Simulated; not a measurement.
**What a change does: geometry relaxation on Mo$_{3}$Si**

System: Mo$_{3}$Si (8 atoms in the cell).
Method of the first run: DFT with r2SCAN, PAW plane waves, no spin polarisation.

The structure is a generated one, with these elements put on the sites of a known structure type; it need not be a known phase. Text and figures count atoms from 1; the logs count them from 0 in places.

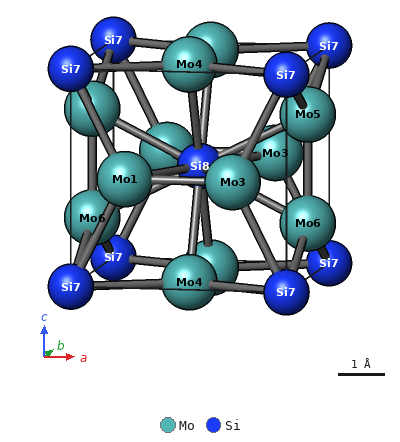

**Figure 1.** The input geometry (ball-and-stick view of the cell of the calculation, seen slightly off an axis; atoms are numbered from 1 in the order of the input).

### Input file, the first run
```yaml
crystal:
  lattice:
    - [4.800339, 0.0, 0.0]
    - [0.0, 4.800339, 0.0]
    - [0.0, 0.0, 4.800339]
  atoms:
    - { symbol: Mo, position: [0.25, 0.0, 0.5] }
    - { symbol: Mo, position: [0.5, 0.75, 0.0] }
    - { symbol: Mo, position: [0.75, 0.0, 0.5] }
    - { symbol: Mo, position: [0.5, 0.25, 0.0] }
    - { symbol: Mo, position: [0.0, 0.5, 0.75] }
    - { symbol: Mo, position: [0.0, 0.5, 0.25] }
    - { symbol: Si, position: [0.0, 0.0, 0.0] }
    - { symbol: Si, position: [0.5, 0.5, 0.5] }
  symmetry: { tolerance: 0.0003 }
kpoints:
  mp_grid: { grid: [4, 4, 4], shift: [0, 0, 0] }
magnetization:
  spin_polarized: false
scf:
  occupations: { method: fermi_dirac, width: 0.0611 }
hamiltonian:
  pseudopotentials: { kind: paw }
  xc: r2scan
basis:
  ecutwfc: 500
output:
  forces: true
  stress: true
  eigenvalues: true
relax:
  max_steps: 40
  cell: {}
```

Launched with:
```bash
dft run input.yaml --threads 1 --pin off --max-ram 2560MiB --backend cpu --events-out ev --progress --plain --runs-dir out
```

Hardware: 1 thread of Intel Xeon (Sapphire Rapids), 64 GiB of memory available, shared host.

### Output, shortened to warnings, some set-up lines, iterations and results (the first run)
```
Basis set: ecut = 500 eV, 2801 PW (Γ), exchange–correlation on 144×144×144 points (64 copies of the dense FFT grid, shifted against one another)
Symmetry: 48 space group operations
k-points: 10 of 64
Initial density: superposition of atomic densities (neutral atoms: chi_scale 0, normalization atom), corrected by the library's trained network
[...]
SCF iter   1: F=—  HF=-31085.908370 eV  |F-HF|=—  |Δ(HF+E_count)|=         —  Δρ=1.08e-2  dr2=7.67e-2  dr2_τ=1.42e-1  ethr=1.77e-3  ⟨swp⟩=5.9  Hψ=1987  notcnv=0  defer=3
SCF iter   2: F=—  HF=-31085.955340 eV  |F-HF|=—  |Δ(HF+E_count)|=   4.70e-2  Δρ=6.08e-3  dr2=2.26e-2  dr2_τ=7.95e-4  ethr=8.33e-5  ⟨swp⟩=2.0  Hψ=958  notcnv=0  defer=12
SCF iter   3: F=—  HF=-31085.954831 eV  |F-HF|=—  |Δ(HF+E_count)|=   5.10e-4  Δρ=7.85e-4  dr2=4.96e-4  dr2_τ=2.06e-5  ethr=2.45e-5  ⟨swp⟩=2.2  Hψ=961  notcnv=0  defer=12
SCF iter   4: F=—  HF=-31085.954878 eV  |F-HF|=—  |Δ(HF+E_count)|=   4.69e-5  Δρ=1.83e-4  dr2=3.20e-5  dr2_τ=1.27e-6  ethr=5.39e-7  ⟨swp⟩=2.0  Hψ=756  notcnv=0  defer=12
SCF iter   5: F=—  HF=-31085.954880 eV  |F-HF|=—  |Δ(HF+E_count)|=   2.17e-6  Δρ=2.65e-5  dr2=5.76e-7  dr2_τ=5.38e-8  ethr=3.48e-8  ⟨swp⟩=2.0  Hψ=764  notcnv=0  defer=12
[... 26 lines ...]
SCF iter   3: F=—  HF=-31086.270729 eV  |F-HF|=—  |Δ(HF+E_count)|=   5.04e-5  Δρ=7.43e-6  dr2=2.88e-8  dr2_τ=6.57e-9  ethr=1.39e-9  ⟨swp⟩=2.0  Hψ=943  notcnv=0
SCF iter   4: F=—  HF=-31086.270729 eV  |F-HF|=—  |Δ(HF+E_count)|=   1.70e-8  Δρ=1.69e-6  dr2=1.39e-9  dr2_τ=9.51e-10  ethr=3.13e-11  ⟨swp⟩=2.0  Hψ=986  notcnv=0
SCF iter   5: F=-31086.270729 eV  HF=-31086.270729 eV  |F-HF|=2.18e-11  |Δ(HF+E_count)|=  8.95e-10  Δρ=2.85e-7  dr2=6.68e-11  dr2_τ=1.45e-11  ethr=1.00e-12  ⟨swp⟩=2.8  …
SCF 5 converged in 5 iterations: F = -31086.270729 eV  dr2 = 6.68e-11
relax step   5: F+E_penalty+E_count = -31086.27072898 eV  Δ(F+E_penalty+E_count) = -2.795e-3 eV  max|allowed force component| = 3.959e-17 eV/Å  Δτ_max = 0.0000 Å  P = -0.006 …
basis re-selected at this cell: Δ(F+E_penalty+E_count) = -2.795e-3 eV, ΔP = +0.009 GPa vs the last step (what re-selecting the basis moved, of the pressure what is left beyond the Pulay correction that the steps carried, after the strain that the cell walked since its last selection, with what the …
SCF converged after 5 iterations
Free energy (F): -31086.270729 eV
Harris-Foulkes:  -31086.270729 eV  (|F-HF|=2.18e-11)
Internal energy: -31086.216755 eV  (E = F + TS)
E sigma→0 (E₀):  -31086.243742 eV
Entropy (-TS):   -0.053974 eV (-6.747 meV/atom)
Fermi energy:    19.654676 eV
--- Per-component energies (eV) ---
  E_band       = -424.511962
  E_kinetic    = 2739.149190
  E_local      = -5505.420934  (includes V_loc(G=0)·N_el)
  E_nonlocal   = 903.917259
  E_hartree    = 1926.684296
  E_xc         = -1180.350570
  E_vxc        = -1647.179221  (∫ρ·V_xc dr)
  E_paw        = -20344.282519  (= ΣΔE_a)
  E_vpaw       = -874.899535  (= ΣTr[D̂ρ^β])
  E_aug_tail   = -0.000000  (compensation charges beyond the density's cutoff)
  E_vtau       = 106.552479  (kinetic-family band-sum trace: ∫τ·v_τ [+ j·A + Jᵃ·Aᵃ] dr)
  E_ewald      = -9624.433389
  E_core_change = -1.480088  (= ΣΔE_core)
  E_smearing   = -0.053974  (= −TS)
  E_closure    = 0.000000  (closes the sum)
  Σ components = -31086.270729   (vs F -31086.270729, Δ=0.00e0)
--- Forces (eV/Å), atoms counted from 1 ---
  atom   1  Mo     0.00000000     0.00000000     0.00000000
  atom   2  Mo    -0.00000000    -0.00000000    -0.00000000
  atom   3  Mo    -0.00000000    -0.00000000    -0.00000000
  atom   4  Mo     0.00000000     0.00000000     0.00000000
  atom   5  Mo     0.00000000     0.00000000     0.00000000
  atom   6  Mo    -0.00000000    -0.00000000     0.00000000
  atom   7  Si     0.00000000     0.00000000     0.00000000
  atom   8  Si    -0.00000000     0.00000000    -0.00000000
  max |Σ_I F_I| component: 9.40e-18 eV/Å
--- Stress (GPa, compression-positive) ---
       -0.006463       0.000000      -0.000000
        0.000000      -0.006463       0.000000
       -0.000000       0.000000      -0.006463
  P = ⅓ Tr σ = -0.0065 GPa (-0.065 kbar)
--- Relaxed structure (4 steps of the walk, 4 accepted, 1 SCFs on fresh bases) ---
[...]
```

The input of the second run differs as follows (lines with − go, lines with + come):
```diff
-  occupations: { method: fermi_dirac, width: 0.0611 }
+  occupations: { method: fermi_dirac, width: 0.001 }
+  n_extra_bands: 16
```

Predict how the results change.

The energy of the second run (smearing taken to zero) is 0.30 meV per atom higher, which comes mainly from the change of smearing; a solver setting shouldn't move a converged energy. The free energy holds the term −TS of the smearing, so it falls as the width grows. The number of SCF iterations is the same.

### Output, shortened to warnings, some set-up lines, iterations and results (the second run)
```
Basis set: ecut = 500 eV, 2801 PW (Γ), exchange–correlation on 144×144×144 points (64 copies of the dense FFT grid, shifted against one another)
Symmetry: 48 space group operations
k-points: 10 of 64
Initial density: superposition of atomic densities (neutral atoms: chi_scale 0, normalization atom), corrected by the library's trained network
[...]
SCF iter   1: F=—  HF=-31085.875077 eV  |F-HF|=—  |Δ(HF+E_count)|=         —  Δρ=1.17e-2  dr2=9.25e-2  dr2_τ=1.46e-1  ethr=1.77e-3  ⟨swp⟩=5.9  Hψ=2286  notcnv=0  defer=13
SCF iter   2: F=—  HF=-31085.916655 eV  |F-HF|=—  |Δ(HF+E_count)|=   4.16e-2  Δρ=6.42e-3  dr2=2.54e-2  dr2_τ=1.01e-3  ethr=1.01e-4  ⟨swp⟩=2.0  Hψ=1007  notcnv=0  defer=93
SCF iter   3: F=—  HF=-31085.915359 eV  |F-HF|=—  |Δ(HF+E_count)|=   1.30e-3  Δρ=8.70e-4  dr2=4.75e-4  dr2_τ=5.04e-5  ethr=2.76e-5  ⟨swp⟩=2.8  Hψ=1004  notcnv=0  defer=93
SCF iter   4: F=—  HF=-31085.915476 eV  |F-HF|=—  |Δ(HF+E_count)|=   1.17e-4  Δρ=1.98e-4  dr2=2.35e-5  dr2_τ=2.14e-6  ethr=5.16e-7  ⟨swp⟩=2.0  Hψ=850  notcnv=0  defer=93
SCF iter   5: F=—  HF=-31085.915477 eV  |F-HF|=—  |Δ(HF+E_count)|=   1.17e-6  Δρ=2.02e-5  dr2=3.33e-7  dr2_τ=5.55e-8  ethr=2.56e-8  ⟨swp⟩=2.0  Hψ=814  notcnv=0  defer=93
[... 26 lines ...]
SCF iter   3: F=—  HF=-31086.241502 eV  |F-HF|=—  |Δ(HF+E_count)|=   5.07e-5  Δρ=7.36e-6  dr2=3.00e-8  dr2_τ=6.21e-9  ethr=1.40e-9  ⟨swp⟩=2.0  Hψ=1016  notcnv=0
SCF iter   4: F=—  HF=-31086.241502 eV  |F-HF|=—  |Δ(HF+E_count)|=   1.66e-8  Δρ=1.76e-6  dr2=1.54e-9  dr2_τ=1.01e-9  ethr=3.26e-11  ⟨swp⟩=2.2  Hψ=1056  notcnv=0
SCF iter   5: F=-31086.241502 eV  HF=-31086.241502 eV  |F-HF|=1.09e-11  |Δ(HF+E_count)|=  9.57e-10  Δρ=2.95e-7  dr2=7.37e-11  dr2_τ=1.72e-11  ethr=1.00e-12  ⟨swp⟩=2.2  …
SCF 5 converged in 5 iterations: F = -31086.241502 eV  dr2 = 7.37e-11
relax step   5: F+E_penalty+E_count = -31086.24150178 eV  Δ(F+E_penalty+E_count) = -2.798e-3 eV  max|allowed force component| = 2.920e-17 eV/Å  Δτ_max = 0.0000 Å  P = -0.011 …
basis re-selected at this cell: Δ(F+E_penalty+E_count) = -2.798e-3 eV, ΔP = +0.009 GPa vs the last step (what re-selecting the basis moved, of the pressure what is left beyond the Pulay correction that the steps carried, after the strain that the cell walked since its last selection, with what the …
SCF converged after 5 iterations
Free energy (F): -31086.241502 eV
Harris-Foulkes:  -31086.241502 eV  (|F-HF|=1.09e-11)
Internal energy: -31086.241219 eV  (E = F + TS)
E sigma→0 (E₀):  -31086.241360 eV
Entropy (-TS):   -0.000283 eV (-0.035 meV/atom)
Fermi energy:    19.555352 eV
--- Per-component energies (eV) ---
  E_band       = -425.478063
  E_kinetic    = 2738.995537
  E_local      = -5507.244792  (includes V_loc(G=0)·N_el)
  E_nonlocal   = 903.803567
  E_hartree    = 1927.194475
  E_xc         = -1180.325707
  E_vxc        = -1647.115098  (∫ρ·V_xc dr)
  E_paw        = -20344.244214  (= ΣΔE_a)
  E_vpaw       = -874.839778  (= ΣTr[D̂ρ^β])
  E_aug_tail   = -0.000001  (compensation charges beyond the density's cutoff)
  E_vtau       = 106.533286  (kinetic-family band-sum trace: ∫τ·v_τ [+ j·A + Jᵃ·Aᵃ] dr)
  E_ewald      = -9622.939997
  E_core_change = -1.480088  (= ΣΔE_core)
  E_smearing   = -0.000283  (= −TS)
  E_closure    = -0.000000  (closes the sum)
  Σ components = -31086.241502   (vs F -31086.241502, Δ=0.00e0)
--- Forces (eV/Å), atoms counted from 1 ---
  atom   1  Mo    -0.00000000     0.00000000     0.00000000
  atom   2  Mo    -0.00000000     0.00000000     0.00000000
  atom   3  Mo     0.00000000    -0.00000000    -0.00000000
  atom   4  Mo     0.00000000     0.00000000    -0.00000000
  atom   5  Mo     0.00000000     0.00000000    -0.00000000
  atom   6  Mo    -0.00000000    -0.00000000     0.00000000
  atom   7  Si     0.00000000     0.00000000    -0.00000000
  atom   8  Si    -0.00000000     0.00000000     0.00000000
  max |Σ_I F_I| component: 3.47e-17 eV/Å
--- Stress (GPa, compression-positive) ---
       -0.011409       0.000000       0.000000
        0.000000      -0.011409       0.000000
        0.000000       0.000000      -0.011409
  P = ⅓ Tr σ = -0.0114 GPa (-0.114 kbar)
--- Relaxed structure (4 steps of the walk, 4 accepted, 1 SCFs on fresh bases) ---
[...]
```

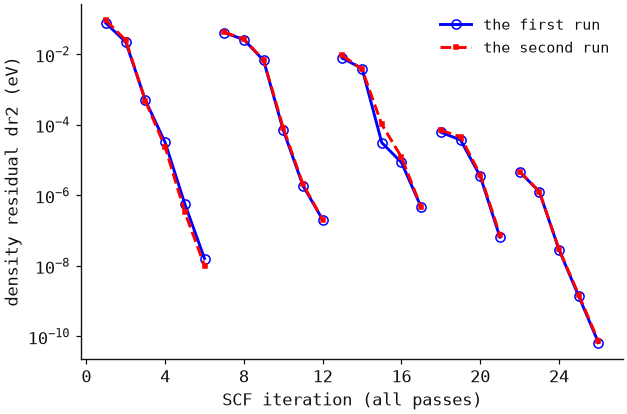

**Figure 2.** Convergence of the two runs: density residual dr2 against the SCF iteration. A break in a curve parts two SCF passes. The first run takes 26 iterations in all, and the second run takes 26.

### The two runs side by side

```csv
quantity,the first run,the second run
outcome,converged,converged
free energy per atom (eV),−3885.7838,−3885.7802
"energy per atom, smearing taken to zero (eV)",−3885.7805,−3885.7802
pressure (GPa),−0.01,−0.01
volume per atom (Å³),14.62,14.63
largest force (eV/Å),0.000,0.000
SCF iterations,26,26
irreducible k-points,10,10
wall time (shared host),30 s,31 s
```
